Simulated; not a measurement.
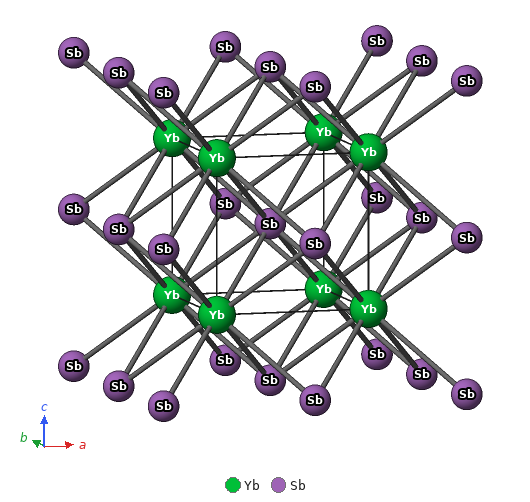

Structure drawing (ball-and-stick), viewed slightly off an axis. The edges of the simulation cell are marked. The bonded neighbours beyond the faces are included.

```yaml
crystal:
  lattice:
    - [3.82519, 0.00000, 0.00000]
    - [0.00000, 3.82519, 0.00000]
    - [0.00000, 0.00000, 3.82519]
  atoms:
    - { symbol: Yb, position: [0.00000, 0.00000, 0.00000] }
    - { symbol: Sb, position: [0.50000, 0.50000, 0.50000] }
```

All computed values are from DFT PBE, scalar-relativistic, plane waves, PAW. Settings: wavefunction cutoff 420 eV, 10×10×10 k-mesh, Gaussian smearing of 0.05 eV, collinear spins.

> What does a Bader analysis give?

Yb +1.28 e; Sb -1.28 e.

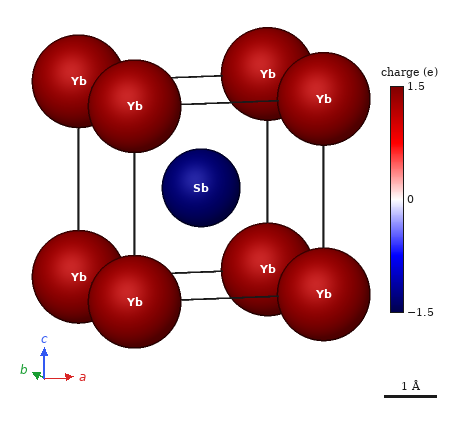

The atoms coloured by those charges.

It goes back to a structure type filled with these elements by a generator (whether the compound takes this form wasn't checked). Earlier steps of the study, as a rule a relaxation of our own, may have changed the cell and positions, so they can lie some per cent off the listed ones. It was run through an electronic-structure code as a DFT input.

Run time: the run behind this (2 atoms in its input, 2 SCF iterations) took 12 s on 2 threads of Intel Xeon 6975P-C (Granite Rapids), with a peak memory of 0.55 GiB. Launch command: `dft run input.yaml --threads 2 --pin off --max-ram 2662MiB --backend cpu --events-out ev --progress --plain --runs-dir out`. The host was shared, so the time is rough. The program was a development build.
